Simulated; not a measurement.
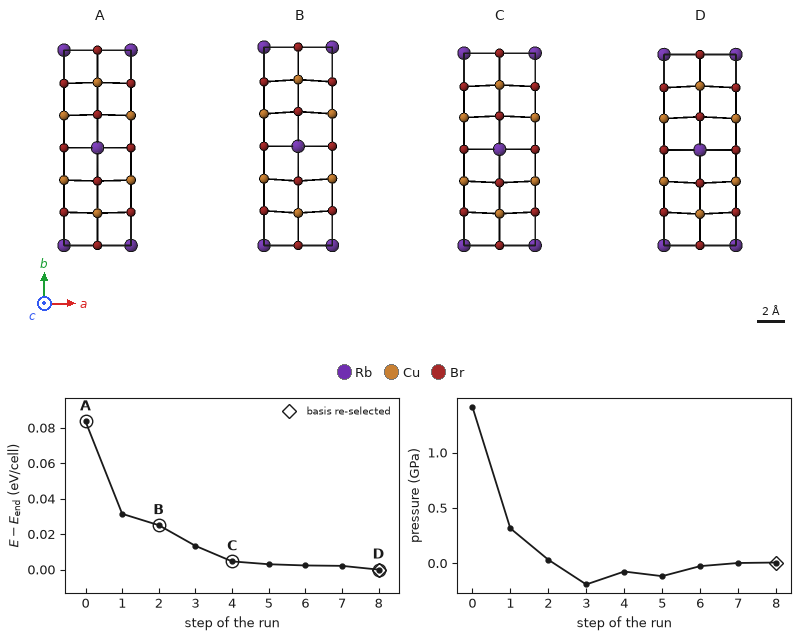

Frames of a relaxation of crystalline RbCu$_{2}$Br$_{3}$ (built on the SrCu2O3-65 type type), marked on the history of the run. The picture is a ball-and-stick view of the conventional cell (2 times the calculation's cell), seen along the c axis. Lengths and directions refer to the drawn axes.

Computed with DFT, PBEsol, plane waves, PAW.

Input
```yaml
crystal:
  lattice:
    - [2.53546717, -7.3874237, 0.0]
    - [2.53546717, 7.3874237, 0.0]
    - [0.0, 0.0, 4.52295285]
  atoms:
    - { symbol: Rb, position: [0.0, 0.0, 0.5] }
    - { symbol: Cu, position: [0.66521986, 0.33478014, 0.0] }
    - { symbol: Cu, position: [0.33478014, 0.66521986, 0.0] }
    - { symbol: Br, position: [0.17026452, 0.82973548, 0.0] }
    - { symbol: Br, position: [0.82973548, 0.17026452, 0.0] }
    - { symbol: Br, position: [0.5, 0.5, 0.0] }
kpoints:
  mp_grid: { grid: [4, 4, 6] }
hamiltonian:
  xc: pbesol
scf:
  occupations: { method: fermi_dirac, width: 0.03 }
relax:
  f_tol: 0.01
  cell: {}
  max_steps: 120
```

Launched with:
```bash
dft run input.yaml --threads 2 --pin off --max-ram 2211MiB --backend cpu --events-out ev --progress --plain --runs-dir out
```

What happens along the run?

Answer. The largest moves relative to the cell, 0.054 Å, are those of Br4 and Br5. Br4 goes along −b. By element the largest moves are Br 0.054 Å, Cu 0.011 Å. Rb stays in place. Cell: a 5.071 → 5.444 Å (+7.4 %), b 14.775 → 14.448 Å (−2.2 %), c 4.523 → 4.662 Å (+3.1 %). Volume +8.2 %. Among the contacts that change: Cu2–Br4 2.537 → 2.725 Å, Rb1–Br6 3.397 → 3.584 Å, Cu2–Br5 2.431 → 2.333 Å, Cu2–Br6 2.441 → 2.376 Å. Bond angles that change, for instance: Cu2–Br4–Cu2 176.6° → 174.2°, Br5–Cu3–Br5 176.6° → 174.2°, Rb1–Br6–Rb1 96.5° → 98.8°. The space group stays Cmmm (No. 65). Over 7 accepted moves (8 points after the start) the energy falls by 83.6 meV per cell of the calculation. Largest force component: 0.3 eV/Å at the start, 0.0015 eV/Å at the end. Pressure: 1.42 GPa at the start and 0.01 GPa at the end. The SCF was repeated once at an unchanged geometry on a basis and grid sized afresh for the cell, which shifted the energy by 2.1 meV per cell of the calculation at most. The run took 43 s on 2 threads of Arm Neoverse V2, with other jobs on the host, peak memory 0.55 GiB. Energy changes below include the shifts from bases selected anew. From step 0 to 2: Br atoms move most (0.07 Å), volume +4.6 %, energy −58.5 meV per cell of the calculation. From step 2 to 4: Cu atoms move most (0.02 Å), volume +4.0 %, energy −20.4 meV per cell of the calculation. From step 4 to 8: volume −0.5 %, energy −4.6 meV per cell of the calculation.
